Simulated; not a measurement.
The compound is RbAlCl4 (space group P4/mmm, No. 123), taken as the input geometry of an electronic-structure calculation (not necessarily at equilibrium); the starting structure was generated, so it need not be a known form of this composition.

```
Rb Al Cl
1.0
     4.78052    0.00000    0.00000
     0.00000    4.78052    0.00000
     0.00000    0.00000    7.71215
Rb Al Cl
1 1 4
Direct
  0.50000 0.50000 0.50000
  0.00000 0.00000 0.00000
  0.50000 0.00000 0.00000
  0.00000 0.50000 0.00000
  0.00000 0.00000 0.29332
  0.00000 0.00000 0.70668
```

Bonds are taken as Al–Cl below 2.7 Å and Cl–Rb below 4.1 Å; no other contact counts. Atoms with one bond or none are removed and atoms with two bonds are replaced by edges, until no such atom is left.

Derive the underlying net.

The result is a trinodal (5,6,8)-connected, three-periodic net: Cl(2g) is a 5-connected node; Al is a 6-connected node; Rb is an 8-connected node, in the ratio 2:1:1. Cl(2f) becomes part of the edges. It is a single net, without interpenetration.

```tsv
node	links	point symbol	coordination sequence
Cl(2g)	5	4⁶·5⁴	5 22 37 90 129 222 289 402
Al	6	4⁴·5⁸·6²·8	6 24 62 106 158 232 326 418
Rb	8	4²⁰·6⁸	8 16 48 74 152 208 300 386
```

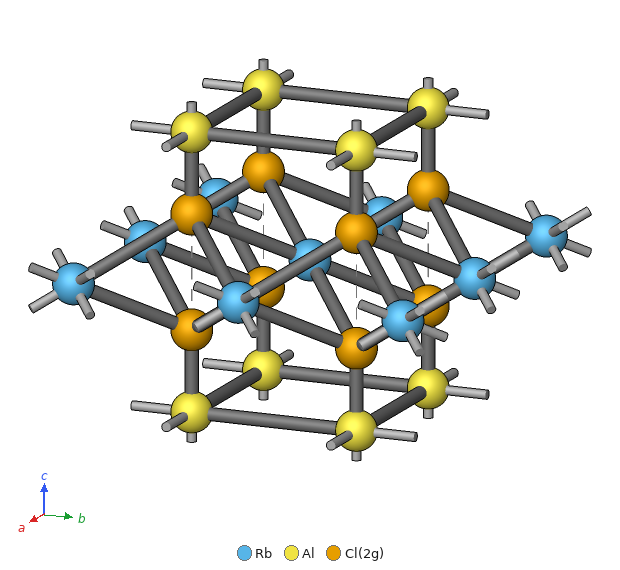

Nodes are coloured by topological kind. Short stubs are edges that leave the cut-out.

Time and hardware: the PBE single point behind this (6 atoms in its input) took 46 s of wall time on one thread of AMD EPYC 9R14 (Zen 4), with a peak memory of 0.72 GiB. Launch command: `dft run input.yaml --threads 1 --pin off --max-ram 2048MiB --backend cpu --events-out ev --progress --plain --runs-dir out`. The host was shared, and the program was a development build.
